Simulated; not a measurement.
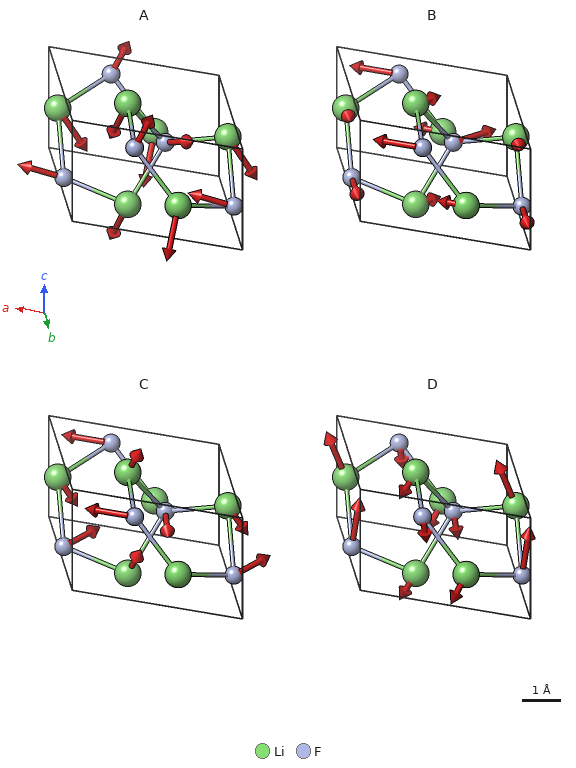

Four optical modes of a crystal of LiF (a generated structure) at the zone centre, in no order (one member of each degenerate set). Displacements are drawn as red arrows; their common scale and sign are arbitrary. The picture is a ball-and-stick view of the cell of the calculation, seen from a free direction.

Computed with an electronic-structure code, DFT PBE, scalar-relativistic, plane waves, PAW. (plane-wave cutoff 420 eV; k-point mesh 6 × 6 × 8; occupations fixed; no spin polarisation)

Frequencies are those without the non-analytic (LO–TO) term.

Q: Rank the modes by frequency, softest first.

A: D (122 cm⁻¹), B (248 cm⁻¹), C (307 cm⁻¹), A (370 cm⁻¹). D, E: It mainly bends the F–Li bonds; the kinetic energy is shared as F 75 %, Li 25 %. B, A₁: Atoms of one kind move against one another, with no net shift of any sublattice; it mainly bends the F–Li bonds; the kinetic energy is shared as F 93 %, Li 7 %. C, E: The kinetic energy is shared as F 91 %, Li 9 %. A, A₂: The kinetic energy is shared as F 69 %, Li 31 %.

Timing: the PBE phonon run behind this took 18 min on one thread of Arm Neoverse V2, with a peak memory of 1 GiB. The command was `dft run input.yaml --threads 1 --pin off --max-ram 2560MiB --backend cpu --events-out ev --progress --plain --runs-dir out`. The host was shared with other jobs. The program was a development build.
